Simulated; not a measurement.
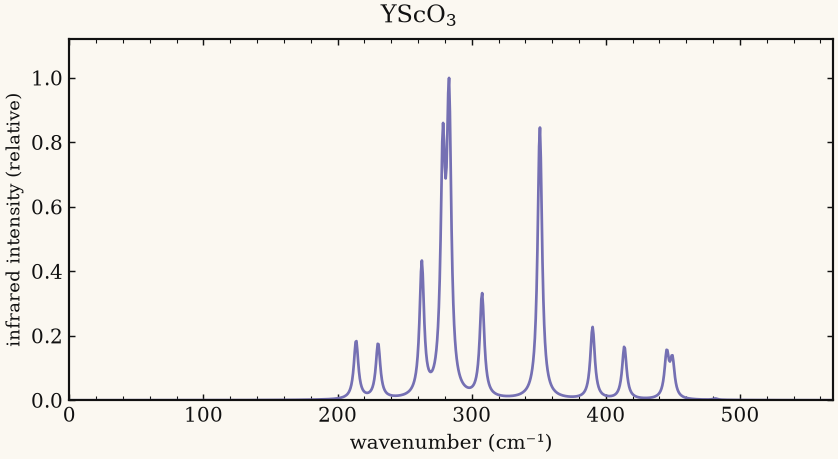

The figure shows the infrared spectrum of the zone-centre phonons for YScO₃, space group R3c (No. 161) (cell built by us, not taken from a database). Lines are broadened by Lorentzians of 4 cm⁻¹ full width; the spectrum is scaled to its strongest line. These are zero-field (TO) frequencies; inactive modes don't show.

Starting cell:
```
CELL_PARAMETERS angstrom
2.79303 1.61255 4.84179
-2.79303 1.61255 4.84179
0.00000 -3.22511 4.84179
ATOMIC_POSITIONS crystal
Y 0.13650 0.13650 0.13650
Y 0.63650 0.63650 0.63650
Sc 0.35470 0.35470 0.35470
Sc 0.85470 0.85470 0.85470
O 0.97716 0.56398 0.21766
O 0.71766 0.06398 0.47716
O 0.47716 0.71766 0.06398
O 0.56398 0.21766 0.97716
O 0.21766 0.97716 0.56398
O 0.06398 0.47716 0.71766
```

Method: infrared-active and silent optical phonons at the zone centre of an insulator with atoms at rest in the given cell, intensity summed over the level, zero macroscopic field, imaginary frequencies are negative; PAW. Level: PBE, no spin polarisation.

wave cutoff 420 eV; k mesh 6×6×6; occupations fixed; pressure 0 GPa.

Which are the strongest infrared lines?

Answer. The strongest infrared line is at 283.1 cm⁻¹, followed by 350.8 (96 % of it), 278.5 (80 % of it) and 262.8 (47 % of it).

Timing: the PBE phonon run behind this needed 25 min on one thread of AMD EPYC 7R43 (Zen 3), with a peak memory of 1.9 GiB. Command: `dft run input.yaml --threads 1 --pin off --max-ram 2560MiB --backend cpu --events-out ev --progress --plain --runs-dir out`. The host was shared, so the time is rough. The program was a development build.
